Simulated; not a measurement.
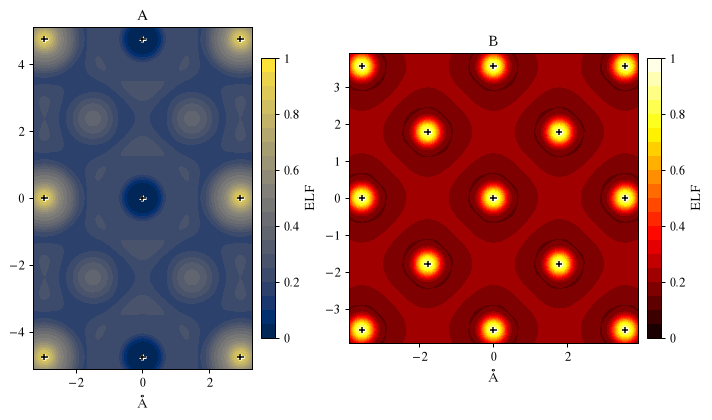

The ELF of 2 systems, each on a plane through atoms (crosses mark nuclei in the plane).

Theory: DFT PBEsol, scalar-relativistic, plane waves, PAW.

System 1: Cu, the (100) plane of the conventional cell. Space group Fm-3m; a generated structure, not necessarily the stable one; computed without spin polarisation; PAW files of the earlier set (soft_1).

System 2: InAg₃, the (100) plane of the conventional cell. Space group P6₃/mmc; a generated structure, not necessarily the stable one; PAW files of the earlier set (soft_1).

```
CELL_PARAMETERS angstrom
5.86672 0.00000 0.00000
-2.93336 5.08073 0.00000
0.00000 0.00000 4.75641
ATOMIC_POSITIONS crystal
Ag 0.16480 0.32961 0.25000
Ag 0.67039 0.83520 0.25000
Ag 0.16480 0.83520 0.25000
Ag 0.83520 0.67039 0.75000
Ag 0.32961 0.16480 0.75000
Ag 0.83520 0.16480 0.75000
In 0.66667 0.33333 0.25000
In 0.33333 0.66667 0.75000
```

> Match each panel to its system.

Panel A is system 2, InAg₃: the plane holds Ag and In. In–Ag (2.93 Å): the ELF is about 0.25 at the midpoint (no shared electron pair shows on this line). Panel B is system 1, Cu: the plane holds Cu. Cu–Cu (2.52 Å): the ELF is about 0.20 at the midpoint: no shared electron pair shows on this line.

Run times: of two timed runs behind this (PBEsol cell relaxation), the shorter took 8 s of wall time and the longer 32 s, on 8 threads of Intel Xeon 6975P-C (Granite Rapids). Launch command: `dft run input.yaml --threads 8 --pin off --max-ram 16384MiB --backend cpu --events-out ev --progress --plain --runs-dir out`. The hosts were shared, so the times are rough. The program was a development build.
